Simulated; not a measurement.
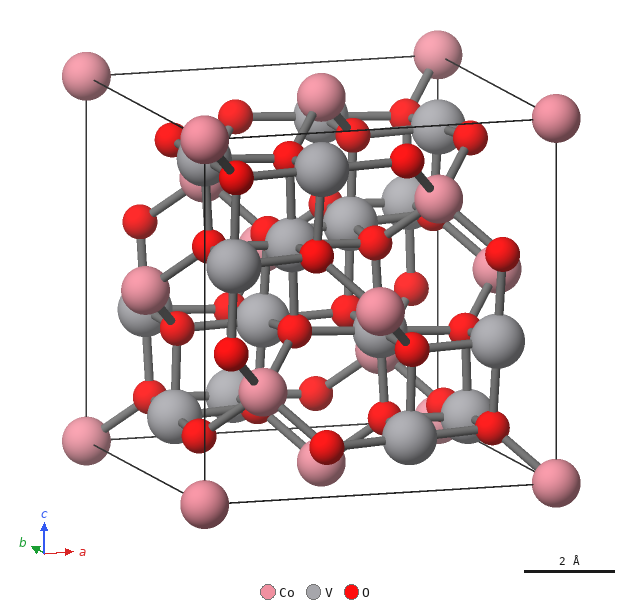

Ball-and-stick representation of a periodic structure, projected slightly off an axis. One conventional unit cell is outlined, and atoms on its boundary appear in each equivalent place. Cell: a = 8.32 Å, b = 8.32 Å, c = 8.32 Å, α = 90.00°, β = 90.00°, γ = 90.00°.

Shown is a generated cell, made by putting these elements into a known structure type (the compound may or may not exist in this form), as it stood before any relaxation. It was run through an electronic-structure code as a DFT input.

> What structure is drawn here?

Formula: V2CoO4. Space group Fd-3m (No. 227), lattice face-centred cubic. In terms of structure types, this is spinel. It has 56 atoms to the cell (16 V, 8 Co, 32 O). Each Co has four O in a tetrahedral arrangement at about 2.0 Å. V is coordinated by six O in a distorted octahedral arrangement at about 2.0 Å. About every O there are three V and one Co (about 2.0 Å to V, 2.0 Å to Co). Not all metal-metal contacts are counted. The bonds build a three-dimensional framework.

Computational set-up: DFT, PAW plane waves, PBE+U, E_cut = 420 eV, k-points about 0.33 Å⁻¹ apart, Methfessel-Paxton smearing of 0.014 eV, U_eff = 5.84 eV on Co d, U_eff = 6.45 eV on V d, collinear spins.

> Which atoms carry magnetic moments in this run, and how do they order?

The state reached is ferrimagnetic. Sizes: V 1.5 μB and Co 2.5 μB; net moment 2.0 μB in the run's cell of 14 atoms.

> Is it conducting or gapped at this level?

An insulator at this level, with a gap of 3.47 eV on the k-mesh.

> Predict the Bader charges.

V +1.98 e; Co +1.33 e; O -1.32 e.

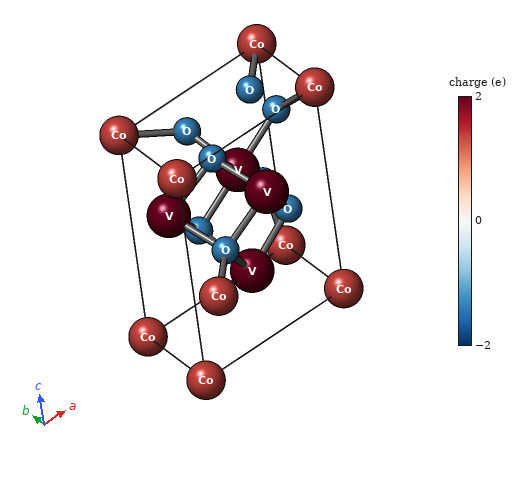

The atoms coloured by those charges. The run's cell of 14 atoms is drawn, so axes and origin can differ from the first picture.

> Has the structure come to rest?

No. The largest force is 0.65 eV/Å, on O. The pressure is 22.3 GPa, so the cell would expand.

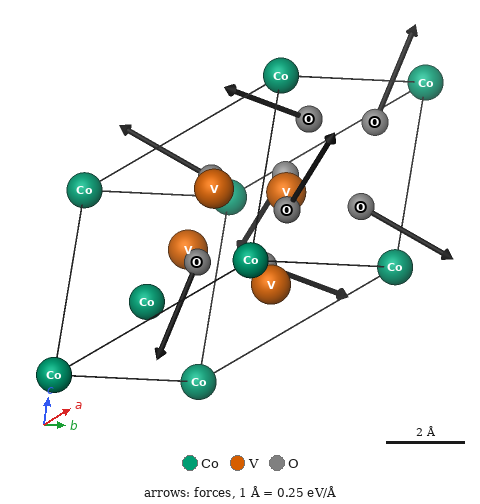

The forces as arrows. The run's cell of 14 atoms is drawn, so axes and origin can differ from the first picture.

Run time: the run behind this (14 atoms in its input) took 2.9 min (wall time) on 2 threads (processor not recorded). The program was a development build.
